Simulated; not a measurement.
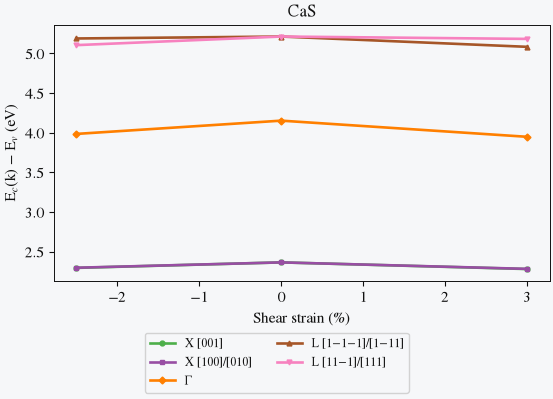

Lowest conduction level at each named k point, counted from the valence-band top at Γ.

System: rocksalt CaS, space group Fm-3m, 2 atoms in the primitive cell, relaxed with r2SCAN; unstrained, cubic a = 5.696 Å. The cell is sheared in the xy plane (engineering strain); symmetry fixes the atoms. Points keep the names of the unstrained cell; those that the strain makes unlike carry their directions on the cubic axes x, y, z. Method: PBE, built-in PAW set, no spin polarisation, no spin-orbit coupling, 8×8×8 k mesh, 420 eV cutoff, Fermi-Dirac smearing of 0.02 eV.

**How does the strain split the L points of the conduction band?**

Unstrained, the L points are equivalent. At +3 % the lowest conduction level is 5.08 eV at L [1−1−1]/[1−11] and 5.18 eV at L [11−1]/[111] above the valence top, a splitting of 0.10 eV, or 33 meV for each 1 % of strain on average.

The values:
```csv
strain,X [001] (eV),X [100]/[010] (eV),Γ (eV),L [1−1−1]/[1−11] (eV),L [11−1]/[111] (eV)
−2.5 %,2.29,2.30,3.98,5.19,5.10
0 %,2.36,2.36,4.15,5.21,5.21
+3 %,2.28,2.28,3.95,5.08,5.18
```

The strain splits the threefold valence top at Γ, and levels count from its highest part. LDA, GGA and most meta-GGA functionals understate gaps.

Time and hardware: 3 timed runs behind this (PBE single point; inputs of 2 atoms) took 0.84 to 6.7 s of wall time each, on 2 threads of Arm Neoverse V1 (where recorded). Launch command: `dft run input.yaml --threads 2 --pin off --max-ram 2211MiB --backend cpu --events-out ev --progress --plain --runs-dir out`. Some hosts were shared, and the program was a development build.
